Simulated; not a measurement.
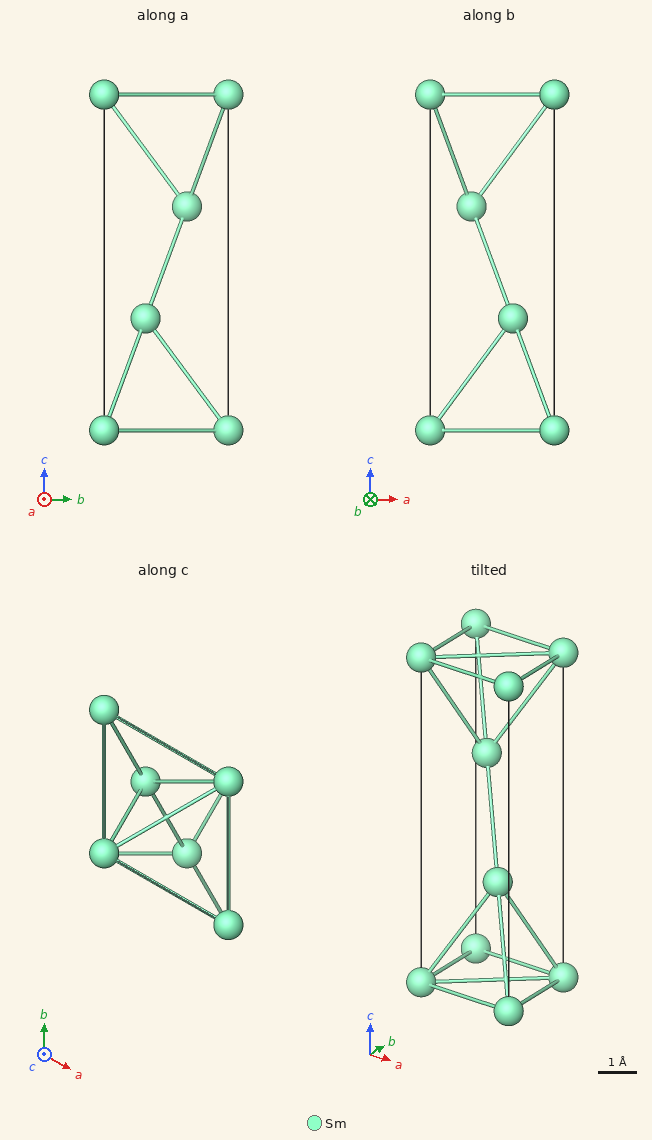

View along the a axis, along the b axis, along the c axis and slightly off an axis, drawn as a ball-and-stick model. The conventional unit cell is drawn as a box.

Lattice parameters: a = 3.857 Å, b = 3.857 Å, c = 9.030 Å, α = 90.00°, β = 90.00°, γ = 120.00°. Put a along x and b in the xy plane.

Question: Set out the cell and atoms as a POSCAR file.

Answer:
```
Sm
1.0
     3.857    0.000    0.000
    -1.929    3.341    0.000
     0.000    0.000    9.030
Sm
3
Direct
  0.0000 0.0000 0.0000
  0.6667 0.3333 0.3333
  0.3333 0.6667 0.6667
```

The initial geometry was a structure type filled with this element by a generator (whether the element takes this form wasn't checked). The cell was then strained or its atoms displaced on purpose. An electronic-structure calculation with the program was run on it.

Run time: the run behind this needed 77 s on one thread (processor not recorded). The program was a development build.
